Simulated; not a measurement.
# Thickness series of a Cu/BN/Cu junction

How fast does the current through Cu/BN/Cu fall with each added layer? Both electrodes are Cu fcc(111); the barrier is BN zinc blende(111) (whole bilayers). In the first transport cell, after relaxation, the nearest pair of electrode and barrier is Cu–N at 1.99 Å, along the normal, at the lower face and Cu–B at 2.50 Å, at a slant, at the upper one. All share a net of side 2.567 Å, which strains the lower electrode by +0.0 % and the barrier by +0.0 %, against typed lattice constants near PBE's. The first steps treat the bulk electrodes alone.

Main program and level: unnamed code; PBE DFT, plane waves, PAW files, in the first sound run; inputs show where later runs differ.

## 1. Set-up

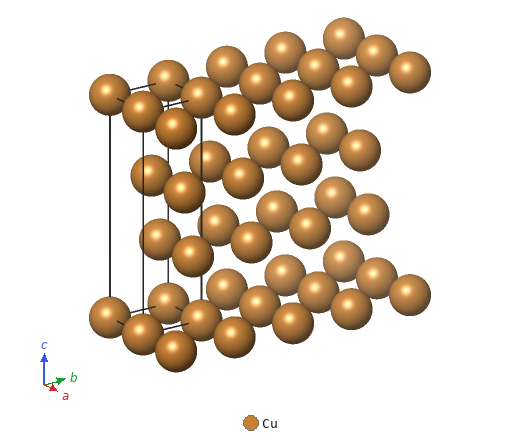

Start, viewed slightly off an axis; copper orange. 2×4×1 cells are drawn. Some periodic images of atoms are drawn too.

Coordinates:

```cif
data_structure
_symmetry_space_group_name_H-M 'P 1'
_symmetry_Int_Tables_number 1
_cell_length_a 2.5670
_cell_length_b 2.5670
_cell_length_c 6.2870
_cell_angle_alpha 90.000
_cell_angle_beta 90.000
_cell_angle_gamma 120.000
_cell_volume 35.88
loop_
_atom_site_label
_atom_site_type_symbol
_atom_site_fract_x
_atom_site_fract_y
_atom_site_fract_z
_atom_site_occupancy
Cu1 Cu 0.00000 0.00000 0.00000 1
Cu2 Cu 0.33333 0.66667 0.33333 1
Cu3 Cu 0.66667 0.33333 0.66667 1
```

## 2. Layer spacing of the electrode

The electrode is held to the junction's net and relaxed along the normal; its spacing is used for the ideal lead layers.

input.yaml

```yaml
crystal:
  lattice:
    - [2.567, 0.0, 0.0]
    - [-1.2835, 2.2230872115, 0.0]
    - [0.0, 0.0, 6.2869974147]
  atoms:
    - { symbol: Cu, position: [0.0, 0.0, 0.0] }
    - { symbol: Cu, position: [0.3333333333, 0.6666666667, 0.3333333333] }
    - { symbol: Cu, position: [0.6666666667, 0.3333333333, 0.6666666667] }
kpoints:
  mp_grid: { grid: [18, 18, 5] }
scf:
  occupations: { method: fermi_dirac, width: 0.1 }
  max_iter: 150
hamiltonian:
  xc: pbe
relax:
  f_tol: 0.01
  max_steps: 40
  cell: { fix: [a, b, angles] }
```

On the command line:

```
dft run input.yaml --threads 4 --pin off --max-ram 12288MiB --backend cpu --events-out ev --progress --plain --runs-dir out
```

Numbers of over 12 decimals in the logs are rounded to 6 here.

What it wrote:

```text
Engine: dft, aarch64-unknown-linux-gnu
Pseudopotentials: kind: paw
Pseudopotential: Cu, paw, valence charge 19, recommended cutoff 420 eV (normal), Cu.paw
Functional definition: PBE
  parameter kappa = 0.804
  parameter beta = 0.066725
  exchange = pbe_x(kappa = kappa, mu = beta*pi^2/3)
  correlation = pbe_c(beta = beta)
Crystal: 3 atoms, lattice volume = 35.878 Å³
Basis set: ecut = 420 eV, 723 PW (Γ), exchange–correlation on 36×36×90 points (8 copies of the dense FFT grid, shifted against one another)
Bands: 35, of which v1, the nominal top of the filled ones, is band 29 counted from 1 (28 counted from 0)
Symmetry: 36 space group operations
Space group: R-3m (ITA 166), of the structure as read, at distance tolerance 3.3e-5 Å
k-points: 165 of 1620
Non-local potential: Cu, projectors of the file, l = 0: 3, l = 1: 2, l = 2: 3, l = 3: 1
PAW form: soft (Blöchl's): semilocal exchange-correlation on the pseudo side does not see the compensation charge
PAW one-centre angular grid: Cu, 590 points (default); XC on 64 Gauss nodes
Initial density: superposition of atomic densities (neutral atoms: chi_scale 0, normalization atom), corrected by the library's trained network
Initial wavefunctions: pseudopotential atomic-orbital guess
Functional: x = pbe(κ = 0.804, μ = 0.219515), c = pbe(β = 0.066725)
SCF iter   1: F=—  HF=-19875.537766 eV  |F-HF|=—  |Δ(HF+E_count)|=         —  Δρ=7.40e-4  dr2=5.03e-5  ethr=1.77e-3  ⟨swp⟩=5.1  Hψ=18777  notcnv=0  defer=60
preconditioner: auto → Kerker (q_TF=auto, 2.947 Å⁻¹)  [metal: Δε(μ)=0.026 eV  Ē_g=11.183 eV  σ=0.100 eV  W_gap=0.06  n_scr=10 (ndim 8)  ℏωp=35.6 eV  f_vac=0.000  D(μ)=0.91/eV (n_scr^D=4)]
SCF iter   2: F=—  HF=-19875.538172 eV  |F-HF|=—  |Δ(HF+E_count)|=   4.05e-4  Δρ=4.70e-4  dr2=2.92e-5  ethr=8.82e-8  ⟨swp⟩=3.1  Hψ=15104  notcnv=0  defer=62
SCF iter   3: F=—  HF=-19875.538219 eV  |F-HF|=—  |Δ(HF+E_count)|=   4.76e-5  Δρ=1.78e-4  dr2=3.69e-6  ethr=5.11e-8  ⟨swp⟩=2.0  Hψ=8313  notcnv=0  defer=62
SCF iter   4: F=—  HF=-19875.538221 eV  |F-HF|=—  |Δ(HF+E_count)|=   1.35e-6  Δρ=4.95e-5  dr2=5.03e-7  ethr=6.47e-9  ⟨swp⟩=2.1  Hψ=8509  notcnv=0  defer=62
iter 5 did not close the SCF: its close was put off for the readings that it lacked (scf_convergence_deferred on its scf_iter line)
SCF iter   5: F=-19875.538221 eV  HF=-19875.538221 eV  |F-HF|=8.15e-10  |Δ(HF+E_count)|=   2.88e-7  Δρ=1.40e-5  dr2=4.79e-8  ethr=8.83e-10  ⟨swp⟩=2.0  Hψ=8146  notcnv=0  defer=62
SCF iter   6: F=-19875.538221 eV  HF=-19875.538221 eV  |F-HF|=1.27e-10  |Δ(HF+E_count)|=   1.95e-8  Δρ=3.15e-6  dr2=2.46e-9  ethr=8.40e-11  ⟨swp⟩=2.3  Hψ=17912  notcnv=0
SCF 1 converged in 6 iterations: F = -19875.538221 eV  dr2 = 2.46e-9
  greatest PAW one-centre occupation: 1.000 electrons in one spin orbital (limit 2), on the Cu atom at site 2 (counted from 0), in its partial waves of l = 0
relax step   1: F+E_penalty+E_count = -19875.53822092 eV  Δ(F+E_penalty+E_count) = +0.000e0 eV  max|allowed force component| = 3.010e-27 eV/Å  Δτ_max = 0.0000 Å  P = -0.003 GPa  Ω = 35.878 Å³  fix = [a, b, alpha, beta, gamma]  reactions: a +0.056, b +0.056 GPa  (6 SCF iters, dr2 threshold 1.00e-7 eV, accepted)
Crystal: 3 atoms, lattice volume = 35.870 Å³
Initial density: handed on by an earlier stage of this run
Initial wavefunctions: those handed on with the density
iter 1 solved again at ethr=2.47e-9 eV; its pass at ethr=3.10e-3 eV (dr2=1.41e-6 eV) is discarded
SCF iter   1: F=—  HF=-19875.538223 eV  |F-HF|=—  |Δ(HF+E_count)|=         —  Δρ=8.13e-5  dr2=1.48e-6  ethr=2.47e-9  ⟨swp⟩=2.1  Hψ=23911  notcnv=0
preconditioner: auto → Kerker (q_TF=auto, 2.947 Å⁻¹)  [metal: Δε(μ)=0.027 eV  Ē_g=11.183 eV  σ=0.100 eV  W_gap=0.07  n_scr=10 (ndim 8)  ℏωp=35.6 eV  f_vac=0.000  D(μ)=0.91/eV (n_scr^D=4)]
SCF iter   2: F=—  HF=-19875.538231 eV  |F-HF|=—  |Δ(HF+E_count)|=   8.03e-6  Δρ=1.92e-5  dr2=1.05e-7  ethr=2.47e-9  ⟨swp⟩=2.2  Hψ=7637  notcnv=0
SCF iter   3: F=—  HF=-19875.538231 eV  |F-HF|=—  |Δ(HF+E_count)|=   4.83e-8  Δρ=1.36e-5  dr2=5.30e-8  ethr=1.84e-10  ⟨swp⟩=2.3  Hψ=8716  notcnv=0
iter 4 did not close the SCF: its close was put off for the readings that it lacked (scf_convergence_deferred on its scf_iter line)
SCF iter   4: F=-19875.538231 eV  HF=-19875.538231 eV  |F-HF|=1.77e-9  |Δ(HF+E_count)|=   7.61e-9  Δρ=2.83e-6  dr2=1.16e-9  ethr=9.30e-11  ⟨swp⟩=2.1  Hψ=7445  notcnv=0
iter 5 did not close the SCF: its close was put off for the readings that it lacked (scf_convergence_deferred on its scf_iter line)
SCF iter   5: F=-19875.538231 eV  HF=-19875.538231 eV  |F-HF|=7.28e-12  |Δ(HF+E_count)|=   2.79e-9  Δρ=5.33e-7  dr2=7.20e-11  ethr=2.04e-12  ⟨swp⟩=2.0  Hψ=10513  notcnv=0
SCF iter   6: F=-19875.538231 eV  HF=-19875.538231 eV  |F-HF|=3.64e-12  |Δ(HF+E_count)|=  2.55e-11  Δρ=1.23e-7  dr2=3.95e-12  ethr=1.00e-12  ⟨swp⟩=1.8  Hψ=13320  notcnv=0
SCF 2 converged in 6 iterations: F = -19875.538231 eV  dr2 = 3.95e-12
relax step   2: F+E_penalty+E_count = -19875.53823106 eV  Δ(F+E_penalty+E_count) = -1.014e-5 eV  max|allowed force component| = 1.007e-27 eV/Å  Δτ_max = 0.0000 Å  P = +0.026 GPa  Ω = 35.870 Å³  energy of the carried Pulay correction = +5.671e-6 eV  fix = [a, b, alpha, beta, gamma]  reactions: a +0.074, b +0.074 GPa  (6 SCF iters, dr2 threshold 3.66e-8 eV, accepted)
Crystal: 3 atoms, lattice volume = 35.860 Å³
iter 1 solved again at ethr=4.58e-9 eV; its pass at ethr=3.10e-3 eV (dr2=2.61e-6 eV) is discarded
SCF iter   1: F=—  HF=-19875.538233 eV  |F-HF|=—  |Δ(HF+E_count)|=         —  Δρ=1.10e-4  dr2=2.74e-6  ethr=4.58e-9  ⟨swp⟩=2.1  Hψ=23613  notcnv=0
preconditioner: auto → Kerker (q_TF=auto, 2.947 Å⁻¹)  [metal: Δε(μ)=0.029 eV  Ē_g=11.185 eV  σ=0.100 eV  W_gap=0.07  n_scr=10 (ndim 8)  ℏωp=35.6 eV  f_vac=0.000  D(μ)=0.91/eV (n_scr^D=4)]
SCF iter   2: F=—  HF=-19875.538241 eV  |F-HF|=—  |Δ(HF+E_count)|=   7.87e-6  Δρ=2.53e-5  dr2=1.88e-7  ethr=4.58e-9  ⟨swp⟩=2.2  Hψ=7833  notcnv=0
SCF iter   3: F=—  HF=-19875.538241 eV  |F-HF|=—  |Δ(HF+E_count)|=   8.35e-8  Δρ=1.80e-5  dr2=9.72e-8  ethr=3.30e-10  ⟨swp⟩=2.3  Hψ=8907  notcnv=0
iter 4 did not close the SCF: its close was put off for the readings that it lacked (scf_convergence_deferred on its scf_iter line)
SCF iter   4: F=-19875.538241 eV  HF=-19875.538241 eV  |F-HF|=2.99e-9  |Δ(HF+E_count)|=   1.49e-8  Δρ=3.98e-6  dr2=2.50e-9  ethr=1.70e-10  ⟨swp⟩=2.1  Hψ=7446  notcnv=0
iter 5 did not close the SCF: its close was put off for the readings that it lacked (scf_convergence_deferred on its scf_iter line)
SCF iter   5: F=-19875.538241 eV  HF=-19875.538241 eV  |F-HF|=1.46e-11  |Δ(HF+E_count)|=   4.65e-9  Δρ=8.49e-7  dr2=2.02e-10  ethr=4.39e-12  ⟨swp⟩=2.0  Hψ=10501  notcnv=0
SCF iter   6: F=-19875.538241 eV  HF=-19875.538241 eV  |F-HF|=3.64e-12  |Δ(HF+E_count)|=  4.73e-11  Δρ=2.03e-7  dr2=1.15e-11  ethr=1.00e-12  ⟨swp⟩=2.0  Hψ=15112  notcnv=0
SCF 3 converged in 6 iterations: F = -19875.538241 eV  dr2 = 1.15e-11
relax step   3: F+E_penalty+E_count = -19875.53824110 eV  Δ(F+E_penalty+E_count) = -1.004e-5 eV  max|allowed force component| = 8.975e-29 eV/Å  Δτ_max = 0.0000 Å  P = +0.066 GPa  Ω = 35.860 Å³  energy of the carried Pulay correction = +1.346e-5 eV  fix = [a, b, alpha, beta, gamma]  reactions: a +0.099, b +0.099 GPa  (6 SCF iters, dr2 threshold 1.23e-8 eV, accepted)
Initial wavefunctions: pseudopotential atomic-orbital guess (no wavefunctions were taken with the density)
iter 1 solved again at ethr=6.52e-10 eV; its pass at ethr=3.10e-3 eV (dr2=3.71e-7 eV) is discarded
SCF iter   1: F=—  HF=-19875.538219 eV  |F-HF|=—  |Δ(HF+E_count)|=         —  Δρ=1.58e-6  dr2=1.31e-10  ethr=6.52e-10  ⟨swp⟩=4.2  Hψ=39779  notcnv=0
preconditioner: auto → Kerker (q_TF=auto, 2.947 Å⁻¹)  [metal: Δε(μ)=0.028 eV  Ē_g=11.186 eV  σ=0.100 eV  W_gap=0.07  n_scr=10 (ndim 8)  ℏωp=35.6 eV  f_vac=0.000  D(μ)=0.91/eV (n_scr^D=4)]
SCF iter   2: F=—  HF=-19875.538227 eV  |F-HF|=—  |Δ(HF+E_count)|=   8.22e-6  Δρ=1.49e-6  dr2=4.68e-10  ethr=1.00e-12  ⟨swp⟩=2.1  Hψ=10686  notcnv=0
SCF iter   3: F=—  HF=-19875.538227 eV  |F-HF|=—  |Δ(HF+E_count)|=  1.09e-11  Δρ=5.49e-7  dr2=6.18e-11  ethr=1.00e-12  ⟨swp⟩=1.0  Hψ=5775  notcnv=0
iter 4 did not close the SCF: its close was put off for the readings that it lacked (scf_convergence_deferred on its scf_iter line)
SCF iter   4: F=-19875.538227 eV  HF=-19875.538227 eV  |F-HF|=7.28e-12  |Δ(HF+E_count)|=  1.82e-11  Δρ=1.61e-7  dr2=5.41e-12  ethr=1.00e-12  ⟨swp⟩=1.0  Hψ=5775  notcnv=0
iter 5 did not close the SCF: its close was put off for the readings that it lacked (scf_convergence_deferred on its scf_iter line)
SCF iter   5: F=-19875.538227 eV  HF=-19875.538227 eV  |F-HF|=3.64e-12  |Δ(HF+E_count)|=    0.00e0  Δρ=4.92e-8  dr2=5.90e-13  ethr=1.00e-12  ⟨swp⟩=1.0  Hψ=5775  notcnv=0
iter 6 did not close the SCF: its close was put off for the readings that it lacked (scf_convergence_deferred on its scf_iter line)
SCF iter   6: F=-19875.538227 eV  HF=-19875.538227 eV  |F-HF|=7.28e-12  |Δ(HF+E_count)|=  3.64e-12  Δρ=1.15e-8  dr2=3.75e-14  ethr=1.00e-12  ⟨swp⟩=1.0  Hψ=5775  notcnv=0
iter 7 did not close the SCF: its close was put off for the readings that it lacked (scf_convergence_deferred on its scf_iter line)
SCF iter   7: F=-19875.538227 eV  HF=-19875.538227 eV  |F-HF|=3.64e-12  |Δ(HF+E_count)|=  3.64e-12  Δρ=1.42e-9  dr2=4.97e-16  ethr=1.00e-12  ⟨swp⟩=1.0  Hψ=5775  notcnv=0
SCF iter   8: F=-19875.538227 eV  HF=-19875.538227 eV  |F-HF|=3.64e-12  |Δ(HF+E_count)|=  3.64e-12  Δρ=4.09e-10  dr2=2.20e-17  ethr=1.00e-12  ⟨swp⟩=2.1  Hψ=15113  notcnv=0
SCF 4 converged in 8 iterations: F = -19875.538227 eV  dr2 = 2.20e-17
relax step   4: F+E_penalty+E_count = -19875.53822726 eV  Δ(F+E_penalty+E_count) = +1.384e-5 eV  max|allowed force component| = 4.926e-29 eV/Å  Δτ_max = 0.0000 Å  P = +0.067 GPa  Ω = 35.860 Å³  fix = [a, b, alpha, beta, gamma]  reactions: a +0.100, b +0.100 GPa  stress off target by 1.08e-3 GPa on what of the cell is left free  SCF on the basis re-selected at this cell (its energy is not comparable with the rows above)  (8 SCF iters)
basis re-selected at this cell: Δ(F+E_penalty+E_count) = +1.384e-5 eV, ΔP = +0.001 GPa vs the last step (what re-selecting the basis moved, of the pressure what is left beyond the Pulay correction that the steps carried, after the strain that the cell walked since its last selection, with what the two solves' SCF thresholds leave and, on support functions, any second-order correction that the steps lacked; it is no m [...]
SCF converged after 8 iterations
Free energy (F): -19875.538227 eV
Harris-Foulkes:  -19875.538227 eV  (|F-HF|=3.64e-12)
Internal energy: -19875.508208 eV  (E = F + TS)
E sigma→0 (E₀):  -19875.523218 eV
Entropy (-TS):   -0.030019 eV (-10.006 meV/atom)
Fermi energy:    16.528495 eV
--- Per-component energies (eV) ---
  E_band       = -1090.869654
  E_kinetic    = 899.393562
  E_local      = -12217.355679  (includes V_loc(G=0)·N_el)
  E_nonlocal   = 1169.646173
  E_hartree    = 5379.884713
  E_xc         = -268.458861
  E_vxc        = -346.425681  (∫ρ·V_xc dr)
  E_paw        = -4988.833286  (= ΣΔE_a)
  E_vpaw       = -1355.898184  (= ΣTr[D̂ρ^β])
  E_aug_tail   = 0.000731  (compensation charges beyond the density's cutoff)
  E_ewald      = -9849.785562
  E_smearing   = -0.030019  (= −TS)
  E_closure    = -0.000000  (closes the sum)
  Σ components = -19875.538227   (vs F -19875.538227, Δ=0.00e0)
--- Forces (eV/Å), atoms counted from 1 ---
  atom   1  Cu     0.00000000    -0.00000000     0.00000000
  atom   2  Cu     0.00000000    -0.00000000     0.00000000
  atom   3  Cu    -0.00000000    -0.00000000     0.00000000
  max |Σ_I F_I| component: 5.60e-29 eV/Å
--- Stress (GPa, compression-positive) ---
        0.099756       0.000000       0.000000
       -0.000000       0.099756      -0.000000
        0.000000      -0.000000       0.001082
  P = ⅓ Tr σ = 0.0669 GPa (0.669 kbar)
--- Relaxed structure (3 steps of the walk, 3 accepted, 1 SCFs on fresh bases) ---
  F+E_penalty+E_count = -19875.53822726 eV   max|allowed force component| = 4.926e-29 eV/Å   (the final SCF, on the basis selected at the relaxed cell)
  cell:  # Å, volume = 35.8600 Å³
    - [2.567000, 0, 0]
    - [-1.283500, 2.223087, 0]
    - [0, 0, 6.283883]
  atoms:
    - { symbol: Cu, position: [0, 0, 0] }
    - { symbol: Cu, position: [0.333333, 0.666667, 0.333333] }
    - { symbol: Cu, position: [0.666667, 0.333333, 0.666667] }
```

The job ended after 7.5 s (4 threads of Arm Neoverse V2, shared host; peak memory 0.45 GiB).

Little changed from the start: no atom moved by 0.005 Å and no cell edge by 0.1 %.

Numbers from this step:

```yaml
free_energy: -19875.5382 eV
fermi_energy: 16.53 eV
pressure: 0.06686 GPa
```

(Part 1 of 7 ends here.)

[Logs are printed without paths, hosts, clocks, repeated set-up lines and the standing remarks that a program may print on its own settings, such as how far it seeks lower states.]

[Hosts, paths, dates, database ids (printed as entryN), source tags and the programs' standing remarks are cut or masked in the printed files.]
